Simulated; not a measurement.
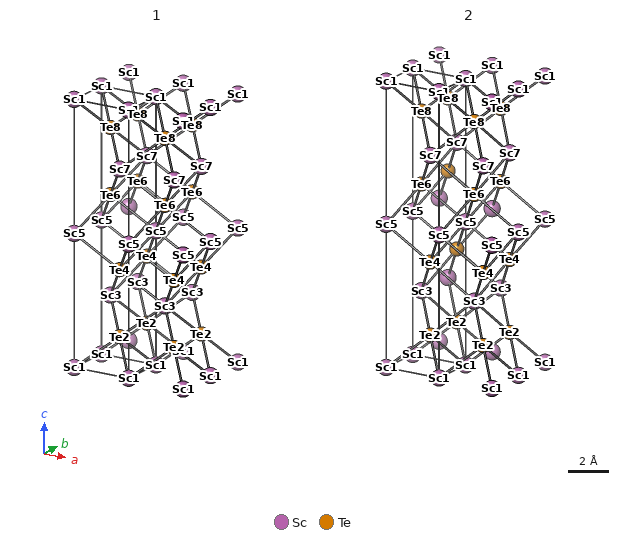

Two geometries of crystalline ScTe (a generated structure, set up in P6_3/mmc), drawn at one scale. One is the start of a relaxation, the other its converged end. A ball-and-stick model of the cell of the calculation, repeated 2 × 2 × 1 with one cell outlined, seen slightly off an axis.

All numbers below come from an electronic-structure code, DFT PBE, scalar-relativistic, plane waves, PAW. (plane-wave cutoff 420 eV; k-point mesh 12 × 12 × 3; occupations gaussian; smearing width 0.1 eV; no spin polarisation; cell and atoms relaxed; force threshold 0.01 eV/Å; at most 45 steps)

Which one is relaxed?

Answer. Structure 2 is the relaxed one. Case: stacking ABAC. After 4 accepted moves (5 points after the start) the energy has fallen by 0.251 eV per cell of the calculation. The largest force component goes from 0.58 to 0.00061 eV/Å. The pressure goes from 0.81 to 0.00 GPa. At 1 point the geometry stayed and the basis and grid were re-selected for the new cell (energy shift of 0.2 meV per cell of the calculation at most each time). The largest moves relative to the cell, 0.034 Å, are those of Te2, Te4, Te6 and Te8. Te8 goes along +c. Sc stays in place. The drawn cell changes as follows: a = b 4.166 → 4.044 Å (−2.9 %), c 13.610 → 14.533 Å (+6.8 %); the volume changes by +0.6 %. Near-neighbour distances that change, for instance: Sc3–Te4 2.946 → 2.979 Å, Sc1–Te2 2.946 → 2.938 Å. Among the angles between lasting bonds that change: Te6–Sc7–Te8 70.5° → 76.8°, Sc7–Te8–Sc7 90.0° → 85.5°, Te6–Sc7–Te6 90.0° → 85.5°. The space group stays P6_3/mmc (No. 194).

Cost: the PBE cell relaxation behind this (8 atoms in its input) took 3.3 min on one thread of Arm Neoverse V1, with a peak memory of 0.68 GiB. The command was `dft run input.yaml --threads 1 --pin off --max-ram 2560MiB --backend cpu --events-out ev --progress --plain --runs-dir out`. The host was shared, and the program was a development build.
